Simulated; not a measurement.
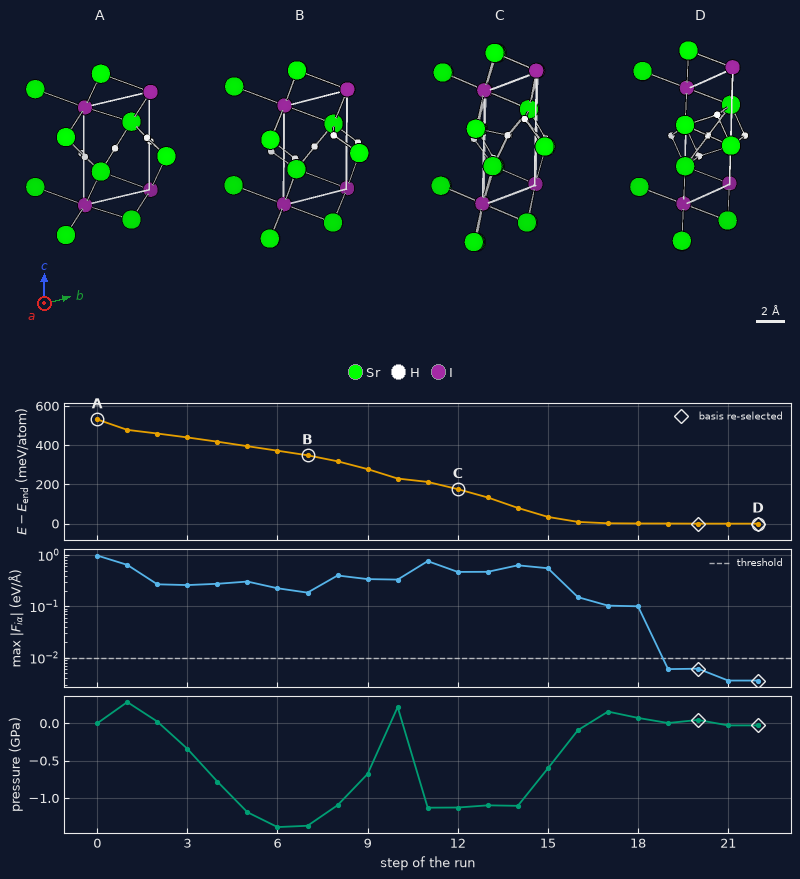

Frames of a relaxation of crystalline Sr₂H₃I (built on the Mg2Ni3P-166 type type), marked on the history of the run. The picture is a ball-and-stick view of the cell of the calculation, reduced to other axes, seen along the a axis. Lengths and directions refer to the drawn axes.

Case: shaken.

Level of theory: DFT, PBEsol, plane waves, PAW.

Input
```yaml
crystal:
  lattice:
    - [2.78291996, 1.5812524668, 6.8829421856]
    - [-2.7825594558, 1.6540964696, 6.8662118186]
    - [0.063265009, -3.1180731572, 6.8478707387]
  atoms:
    - { symbol: Sr, position: [0.2185912389, 0.2714411062, 0.2476771174] }
    - { symbol: Sr, position: [0.7976895925, 0.7390041999, 0.7649595536] }
    - { symbol: H, position: [-0.006892351, 0.0341545098, 0.5090192397] }
    - { symbol: H, position: [-0.0061367988, 0.5215112064, -0.0093664995] }
    - { symbol: H, position: [0.528916267, -0.0175972521, -0.0203849975] }
    - { symbol: I, position: [-0.0058329427, -0.0196817285, 0.0220895722] }
kpoints:
  mp_grid: { grid: [4, 4, 4] }
hamiltonian:
  xc: pbesol
scf:
  occupations: { method: fermi_dirac, width: 0.05 }
relax:
  f_tol: 0.01
  cell: {}
  max_steps: 120
```

Run as
```bash
dft run input.yaml --threads 2 --pin off --max-ram 2211MiB --backend cpu --events-out ev --progress --plain --runs-dir out
```

> What happens along the run?

After 20 accepted moves (22 points after the start) the energy has fallen by 532 meV per atom. The largest force component goes from 0.98 to 0.0036 eV/Å. The pressure goes from 0.00 to −0.03 GPa. The SCF was repeated twice at an unchanged geometry on a basis and grid sized afresh for the cell, which shifted the energy by 0.5 meV per atom at most. H5 moves most relative to the cell: 1.36 Å along [1 2 −1]. By element the largest moves are H 1.36 Å, Sr 0.92 Å, I 0.43 Å. The volume changes by −37.1 %, with a 5.430 → 4.182 Å (−23.0 %), b 5.556 → 4.179 Å (−24.8 %), c 7.525 → 8.597 Å (+14.2 %), α 69.1° → 61.0°, β 69.6° → 75.9°, γ 60.9° → 60.0°. Near-neighbour distances that change, for instance: Sr2–H5 6.041 → 2.428 Å, Sr1–H3 6.008 → 2.428 Å, Sr2–H5 (another image) 4.419 → 2.428 Å, Sr1–H3 (another image) 4.398 → 2.428 Å. New near contacts form, among them: Sr1–H3 (4.40 → 2.43 Å), Sr1–H3 (6.01 → 2.43 Å), Sr2–H5 (4.42 → 2.43 Å), Sr2–H5 (6.04 → 2.43 Å). Bond angles that change, for instance: Sr1–H5–Sr2 177.1° → 96.3°, Sr1–H3–Sr2 172.9° → 96.3°, H5–Sr1–I6 70.8° → 134.8°. The space group (tolerance 0.01 Å) goes from P1 (No. 1) to P-3m1 (No. 164). Energy changes below include the shifts from bases selected anew. From step 0 to 7: H5 moves most (1.08 Å), volume −6.1 %, energy −183 meV per atom. From step 7 to 12: H5 moves most (0.51 Å), volume −19.8 %, energy −173 meV per atom. From step 12 to 22: Sr2 moves most (0.59 Å), volume −16.5 %, energy −176 meV per atom.

Cost: the PBEsol relaxation behind this (6 atoms in its input) needed 4.1 min of wall time on 2 threads of Arm Neoverse N1, with a peak memory of 0.57 GiB. The host was shared with other jobs. The program was a development build.
